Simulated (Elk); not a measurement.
Optical-spectrum calculation of Au (part 2 of 2)

Au (Fm-3m, 1 atom in the cell); DFT, LDA (Perdew-Wang), all-electron APW+lo, speed of light scaled, Dirac cores, scalar-relativistic bands, no spin polarisation (Elk 11.2.3 (patched build)); R·Gmax 7.5, 18×18×18 k-mesh. The structure was built on a prototype by a generator; it need not be a known phase. It belongs to a series of runs on one base structure; here: fcc, speed of light scaled by 0.9.

Geometry of the input (Å; fractional positions):
```
0.0000  2.0231  2.0231
2.0231  0.0000  2.0231
2.0231  2.0231  0.0000
Au 0.0000  0.0000  0.0000
```

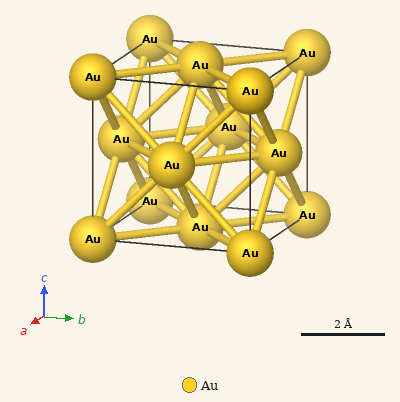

*The structure (ball-and-stick view of the cell 4 times as large as that of the calculation, set on its symmetry axes, seen slightly off an axis).*

INFO.OUT, continued:
```
k-point set is reduced with full crystal symmetry group
Total number of k-points :      195

Muffin-tin radius times maximum |G+k| :    7.500000000
 using average radius
Maximum |G+k| for APW functions       :    3.000000000
Maximum (1/2)|G+k|²                   :    4.500000000
Maximum |G| for potential and density :    14.00000000
Constant for pseudocharge density :    9
 order of it for each species :   16
 order of it for pair densities of each species (exact exchange by exxq0 0: 16) :   11
Radial integration step length :    4

G-vector grid sizes :     25    25    25
Number of G-vectors :     5065

Maximum angular momentum used for
 APW functions            :    8
 outer part of muffin-tin :    6
 inner part of muffin-tin :    3

Total nuclear charge    :   -79.00000000
Total core charge       :    48.00000000
Total valence charge    :    31.00000000
Total excess charge     :    0.000000000
Total electronic charge :    79.00000000

Effective Wigner radius, rₛ :   0.6963812635

Number of empty states         :     10
Total number of valence states :     26
Total number of core states    :     48

Third-order local-orbitals added for an l without core states : T
Total number of local-orbitals :     38

Exchange-correlation functional :      3     0     0
 Perdew-Wang/Ceperley-Alder, Phys. Rev. B 45, 13244 (1992)
 gradient requirement :    0
 local density approximation (LDA)

Smearing type :    3
 Fermi-Dirac
Smearing width :   0.3000000000E-02
Effective electronic temperature (K) :    947.3250744

Mixing type :    3
 Broyden mixing, J. Phys. A: Math. Gen. 17, L317 (1984)

Kohn-Sham potential initialised from atomic data

┌──────────────────────────────┐
│ Self-consistent loop started │
└──────────────────────────────┘

┌─────────────────┐
│ Loop number : 1 │
└─────────────────┘

Energies :
 Fermi                       :     0.19578254516207
 sum of occupied eigenvalues :     -11999.911461659
 electron kinetic            :      23285.880383926
 core electron kinetic       :      22412.849448823
 Coulomb                     :     -42314.193075915
 Coulomb potential           :     -34811.890478852
 nuclear-nuclear             :     -1871.1624228837
 electron-nuclear            :     -46119.610242050
 Hartree                     :      5676.5795890179
 Madelung                    :     -24908.247836489
 xc potential                :     -473.90136673248
 exchange                    :     -352.95311376599
 correlation                 :     -8.2870968417794
 electron entropic           :    -0.34648148388236E-03
 total energy                :     -19389.553249079

Charges :
 core                        :    48.00000000
 valence                     :    31.00000000
 interstitial                :    1.684673033
 muffin-tins (core leakage)
  species : 1 (Au)
   atom 1                    :    77.31532697     (  0.3509002461E-03)
 total in muffin-tins        :    77.31532697
 total calculated charge     :    78.99934785
 total charge                :    79.00000000
 error                       :   0.6521451927E-03

┌─────────────────┐
│ Loop number : 2 │
└─────────────────┘

Energies :
 Fermi                       :     0.19681466077385
 sum of occupied eigenvalues :     -11999.959112821
 electron kinetic            :      23285.872344990
 core electron kinetic       :      22412.938146558
 Coulomb                     :     -42314.406043495
 Coulomb potential           :     -34811.753200517
 nuclear-nuclear             :     -1871.1624228837
 electron-nuclear            :     -46120.181075085
 Hartree                     :      5676.9374544743
 Madelung                    :     -24908.529443236
 xc potential                :     -474.07825729439
 exchange                    :     -352.96251653664
 correlation                 :     -8.2873110685524
 electron entropic           :    -0.34415384593171E-03
 total energy                :     -19389.783870263

Charges :
 core                        :    48.00000000
 valence                     :    31.00000000
 interstitial                :    1.681279845
 muffin-tins (core leakage)
  species : 1 (Au)
   atom 1                    :    77.31872016     (  0.3502052889E-03)
 total in muffin-tins        :    77.31872016
 total calculated charge     :    78.99934850
 total charge                :    79.00000000
 error                       :   0.6514995535E-03

RMS change in Kohn-Sham potential (target) :   0.1543331073     (  0.1000000000E-05)
Absolute change in total energy (target)   :   0.2306211843     (  0.1000000000E-04)

[... loops left out ...]

┌──────────────────┐
│ Loop number : 17 │
└──────────────────┘

Energies :
 Fermi                       :     0.35680103647984
 sum of occupied eigenvalues :     -11991.891389518
 electron kinetic            :      23294.273354222
 core electron kinetic       :      22414.679886457
 Coulomb                     :     -42321.939112356
 Coulomb potential           :     -34806.057636502
 nuclear-nuclear             :     -1871.1624228837
 electron-nuclear            :     -46141.313863756
 Hartree                     :      5690.5371742836
 Madelung                    :     -24918.910294106
 xc potential                :     -480.10710723888
 exchange                    :     -353.31574111262
 correlation                 :     -8.2959501954066
 electron entropic           :    -0.24883001940069E-03
 total energy                :     -19389.277698272

Charges :
 core                        :    48.00000000
 valence                     :    31.00000000
 interstitial                :    1.538570799
 muffin-tins (core leakage)
  species : 1 (Au)
   atom 1                    :    77.46142920     (  0.3209073013E-03)
 total in muffin-tins        :    77.46142920
 total calculated charge     :    78.99937555
 total charge                :    79.00000000
 error                       :   0.6244494724E-03

RMS change in Kohn-Sham potential (target) :   0.9331908884E-08 (  0.1000000000E-05)
Absolute change in total energy (target)   :   0.3612130968E-05 (  0.1000000000E-04)

Convergence targets achieved

┌──────────────────┐
│ Loop number : 18 │
└──────────────────┘

Energies :
 Fermi                       :     0.35680103502944
 sum of occupied eigenvalues :     -11991.891389646
 electron kinetic            :      23294.273354291
 core electron kinetic       :      22414.679886506
 Coulomb                     :     -42321.939112362
 Coulomb potential           :     -34806.057636509
 nuclear-nuclear             :     -1871.1624228837
 electron-nuclear            :     -46141.313863759
 Hartree                     :      5690.5371742806
 Madelung                    :     -24918.910294107
 xc potential                :     -480.10710742845
 exchange                    :     -353.31574111250
 correlation                 :     -8.2959501954124
 electron entropic           :    -0.24883001911541E-03
 total energy                :     -19389.277698209

Charges :
 core                        :    48.00000000
 valence                     :    31.00000000
 interstitial                :    1.538570798
 muffin-tins (core leakage)
  species : 1 (Au)
   atom 1                    :    77.46142920     (  0.3209073015E-03)
 total in muffin-tins        :    77.46142920
 total calculated charge     :    78.99937555
 total charge                :    79.00000000
 error                       :   0.6244494744E-03

┌──────────────────────────────┐
│ Self-consistent loop stopped │
└──────────────────────────────┘

Warning : core states of species 1 leak from the muffin-tin :   0.3209073015E-03

Wrote STATE.OUT
```

File EVALCORE.OUT:
```
Species :    1 (Au), atom :    1
 n =  1, l =  0, k =  1 :   -3045.759530
 n =  2, l =  0, k =  1 :   -544.8999118
 n =  2, l =  1, k =  1 :   -522.1365071
 n =  2, l =  1, k =  2 :   -433.4279791
 n =  3, l =  0, k =  1 :   -128.4787894
 n =  3, l =  1, k =  1 :   -118.3962785
 n =  3, l =  1, k =  2 :   -98.75081166
 n =  3, l =  2, k =  2 :   -82.57954942
 n =  3, l =  2, k =  3 :   -78.61756581
 n =  4, l =  0, k =  1 :   -27.74085103
 n =  4, l =  1, k =  1 :   -23.46146211
 n =  4, l =  1, k =  2 :   -18.71400208
 n =  4, l =  2, k =  2 :   -11.94665025
 n =  4, l =  2, k =  3 :   -11.11998968
 n =  5, l =  0, k =  1 :   -3.814945570
```

File LINENGY.OUT:
```
Species : 1 (Au), atom : 1
 APW functions :
  l = 0, energy derivative = 0 :   0.1500000000
  l = 1, energy derivative = 0 :   0.1500000000
  l = 2, energy derivative = 0 :   0.1500000000
  l = 3, energy derivative = 0 :   0.1500000000
  l = 4, energy derivative = 0 :   0.1500000000
  l = 5, energy derivative = 0 :   0.1500000000
  l = 6, energy derivative = 0 :   0.1500000000
  l = 7, energy derivative = 0 :   0.1500000000
  l = 8, energy derivative = 0 :   0.1500000000
 local-orbital functions :
  l.o. = 1, l = 0, energy derivative = 0 :   0.1500000000
  l.o. = 1, l = 0, energy derivative = 1 :   0.1500000000
  l.o. = 2, l = 1, energy derivative = 0 :   0.1500000000
  l.o. = 2, l = 1, energy derivative = 1 :   0.1500000000
  l.o. = 3, l = 2, energy derivative = 0 :   0.1500000000
  l.o. = 3, l = 2, energy derivative = 1 :   0.1500000000
  l.o. = 4, l = 3, energy derivative = 0 :   0.1500000000
  l.o. = 4, l = 3, energy derivative = 1 :   0.1500000000
  l.o. = 5, l = 3, energy derivative = 0 :   0.1500000000
  l.o. = 5, l = 3, energy derivative = 0 :   -2.424399444
  l.o. = 6, l = 1, energy derivative = 0 :   0.1500000000
  l.o. = 6, l = 1, energy derivative = 0 :   -1.786306164
  l.o. = 7, l = 2, energy derivative = 0 :   0.1500000000
  l.o. = 7, l = 2, energy derivative = 0 :   0.2728177193
  l.o. = 8, l = 3, energy derivative = 0 :   0.1500000000
  l.o. = 8, l = 3, energy derivative = 1 :   0.1500000000
  l.o. = 8, l = 3, energy derivative = 2 :   0.1500000000
```

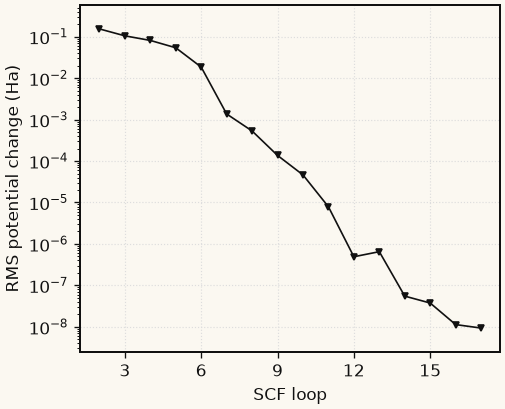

*Convergence of the self-consistent field: RMS potential change against the SCF loop.*

The residual falls almost steadily, with no more than small rises.

Summary:

| quantity | value |
| --- | --- |
| outcome | converged |
| space group (tolerance 0.01 Å) | Fm-3m (225) |
| total energy | −19389.277698 hartree |
| Fermi energy | 0.356801 hartree |
| hardware | 1 thread of Arm Neoverse V1, 24 GiB of memory available, shared host |
| wall time | 51 s |
| peak memory | 0.08 GiB |

Notes:

The program warns: core states of species 1 leak from the muffin-tin. Spin–orbit coupling is left out, which matters for Au.
